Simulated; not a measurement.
# Al3InAs4: what the fields show

Input file:

```
crystal:
  lattice:
    - [4.1660653079, 0.0, 0.0]
    - [0.0, 4.1660653079, 0.0]
    - [0.0, 0.0, 11.8088826149]
  atoms:
    - { symbol: Al, position: [0.0, 0.0, 0.740834] }
    - { symbol: Al, position: [0.5, 0.5, 0.5] }
    - { symbol: Al, position: [0.0, 0.0, 0.259166] }
    - { symbol: In, position: [0.5, 0.5, 0.0] }
    - { symbol: As, position: [0.5, 0.0, 0.620384] }
    - { symbol: As, position: [0.0, 0.5, 0.379616] }
    - { symbol: As, position: [0.5, 0.0, 0.140723] }
    - { symbol: As, position: [0.0, 0.5, 0.859277] }
basis:
  ecutwfc: 420
kpoints:
  mp_grid: { grid: [8, 8, 4] }
hamiltonian:
  xc: pbe
scf:
  occupations: { method: gaussian, width: 0.02 }
output:
  forces: true
  stress: true
  eigenvalues: true
  write_density: true
  write_potential: true
  elf: true
  volumetric_format: npy
relax:
  adjacent_minimum: "off"
  f_tol: 0.01
  max_steps: 30
  cell: { stress_tol: 0.1, fix: [volume] }
```

Command:

```sh
dft run input.yaml --threads 4 --pin off --max-ram 8192MiB --backend cpu --events-out ev --progress --plain --runs-dir out
```

Below, planes, directions and counts refer to the conventional cell (a = 4.17 Å, b = 4.17 Å, c = 11.81 Å, α = 90.00°, β = 90.00°, γ = 90.00°).

Space group P-4m2; a structure generated by program, which may or may not match a known phase; changed on purpose from its base cell (volume × 1.03, shape and atoms relaxed).

Method: DFT PBE, scalar-relativistic, plane waves, PAW.

In a PAW calculation such maps are meaningful between the atoms, not at the nuclei.

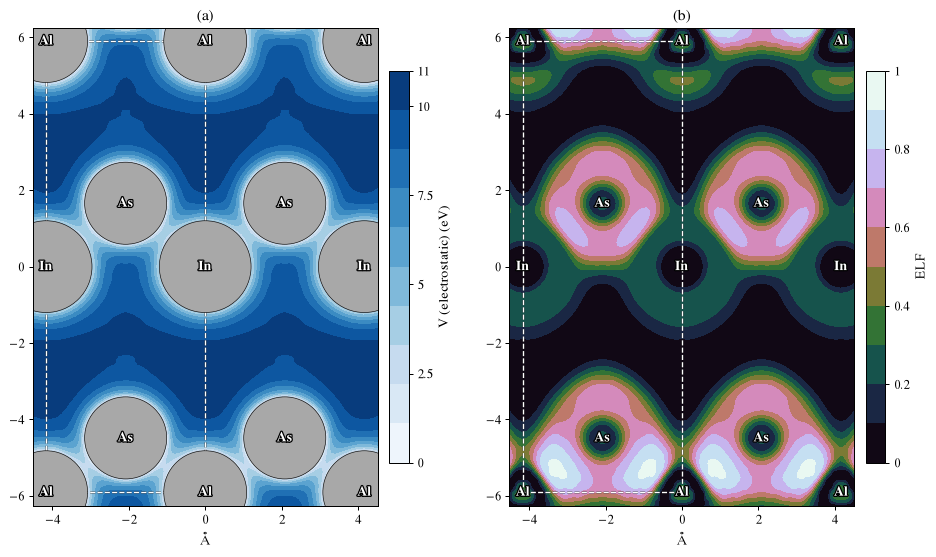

Figure 1. (a) electrostatic potential energy of an electron; (b) ELF on the (100) plane of the conventional cell. Grey discs cover the atomic cores in the potential map.

What do the fields say about this system?

- The section cuts through Al, In and As sites.
- Al–As (2.52 Å): the ELF peaks at about 0.95 between the atoms; a covalent bond.
- In–As (2.66 Å): the ELF peaks at about 0.75 between the atoms (a covalent bond).
- Outside the cores the potential energy rises away from the atoms and is highest about 2.4 Å from the nearest atoms; its zero is arbitrary.

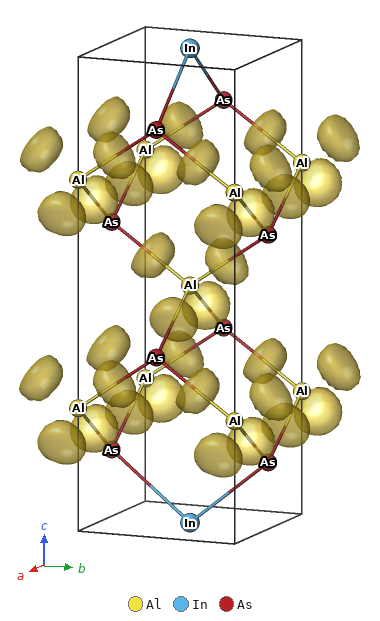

Figure 2. Isosurface of the electron localisation function at 0.8 (yellow), seen slightly off an axis. Only the valence region is drawn (cores and ρ < 0.01 e/Å³ removed). Sticks mark near contacts.

Identify the bonds, lone pairs and shells in this picture.

The ELF exceeds this value in twelve regions between bonded Al–As atoms (shared pairs), counted in one cell of 8 atoms. Any copies at cell faces, edges or corners count once.


Al–As (2.51 Å): the ELF peaks at about 0.90 between the atoms; a covalent bond.

Does the calculation make it a metal, or give it a gap?

It is gapped, with a Kohn–Sham gap of 0.84 eV at the computed k-points, an upper bound to the gap of this method.

Timing: the PBE fixed-volume relaxation behind this (8 atoms in its input) took 26 s on 4 threads of Intel Xeon Platinum 8375C (Ice Lake), with a peak memory of 0.78 GiB. The host was shared, and the program was a development build.
